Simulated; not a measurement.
# SiGe: what the fields show

Input file:

```
crystal:
  lattice:
    - [1.9620006646, 1.1327616119, 6.4003358302]
    - [-1.9620006646, 1.1327616119, 6.4003358302]
    - [0.0, -2.2655232237, 6.4003358302]
  atoms:
    - { symbol: Si, position: [0.4388308754, 0.4388308754, 0.4388308754] }
    - { symbol: Ge, position: [0.935973603, 0.935973603, 0.935973603] }
    - { symbol: Ge, position: [0.064026397, 0.064026397, 0.064026397] }
    - { symbol: Si, position: [0.5611691246, 0.5611691246, 0.5611691246] }
kpoints:
  mp_grid: { grid: [8, 8, 8] }
  band_path:
    path:
      - [0.0, 0.0, 0.0]
      - [0.5, 0.5, 0.5]
      - [0.8124509405, 0.1875490595, 0.5]
      - [0.5, -0.1875490595, 0.1875490595]
      - [0.5, 0.0, 0.0]
      - [0.3437745298, -0.3437745298, 0.0]
      - [0.6562254702, 0.0, 0.3437745298]
      - [0.5, 0.0, 0.5]
      - [0.0, 0.5, 0.5]
    npoints: 1
hamiltonian:
  xc: pbe
scf:
  occupations: { method: fermi_dirac, width: 0.02 }
  n_extra_bands: 10
magnetization:
  noncollinear: true
  spin_orbit: true
output:
  forces: true
  stress: true
  eigenvalues: true
  write_density: true
  write_potential: true
  elf: true
  volumetric_format: npy
```

Run with:

```sh
dft run input.yaml --threads 2 --pin off --max-ram 2211MiB --backend cpu --events-out ev --progress --plain --runs-dir out
```

Below, planes, directions and counts refer to the conventional cell (a = 3.92 Å, b = 3.92 Å, c = 19.20 Å, α = 90.00°, β = 90.00°, γ = 120.00°).

Space group R-3m; started from the ordered alloy on diamond lattice prototype, which need not be the ambient phase; computed pressure about 2 GPa in this cell.

These are results of DFT, PBE with spin-orbit coupling, plane waves, PAW, not measurements.

The density is the valence pseudo-density of a PAW calculation; it isn't the true density close to the nuclei.

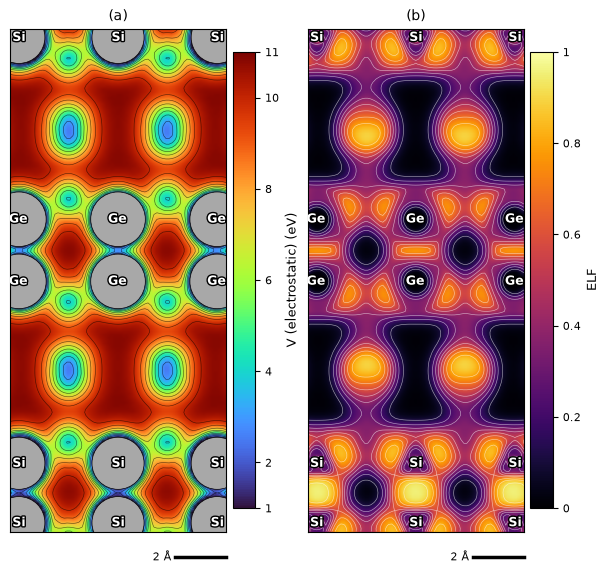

Figure 1. (a) electrostatic potential energy of an electron; (b) ELF on the (100) plane of the conventional cell. Grey discs cover the atomic cores in the potential map.

Interpret the plot.

Answer. Atoms in the plane: Si and Ge.
Si–Si (2.35 Å): the ELF peaks at about 0.95 between the atoms: a shared electron pair.
Ge–Ge (2.46 Å): the ELF peaks at about 0.80 between the atoms; a shared electron pair.
Outside the cores the potential energy rises away from the atoms and is highest about 2.4 Å from the nearest atoms; its zero is arbitrary.

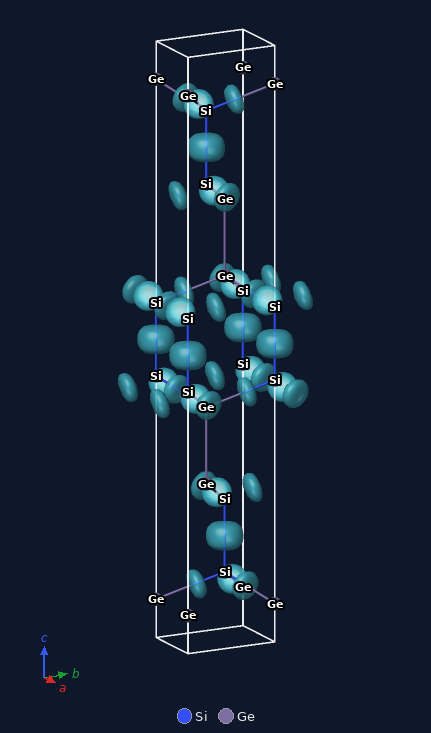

Figure 2. Isosurface of the ELF at 0.85 (cyan), seen slightly off an axis. Only the valence region is drawn (cores and ρ < 0.01 e/Å³ removed). Sticks mark near contacts.

Where are the electrons localised?

Answer. At this value the surface marks out 18 regions between bonded Ge–Si atoms (shared pairs) and three regions between bonded Si–Si atoms (shared pairs), counted in one cell of 12 atoms. Any copies at cell faces, edges or corners count once. Along the contacts the grid gives the following. Si–Ge (2.40 Å): the ELF peaks at about 0.90 between the atoms, as expected for a shared electron pair.

Metal or insulator at this level of theory?

Answer. It is gapped, with a Kohn–Sham gap of 0.36 eV on the k-point mesh (the band edges may lie off the mesh, which would make the gap smaller).

The run behind this (4 atoms in its input) took 39 s on 2 threads of Arm Neoverse V1. The host was shared, so the time is rough. The program was a development build.
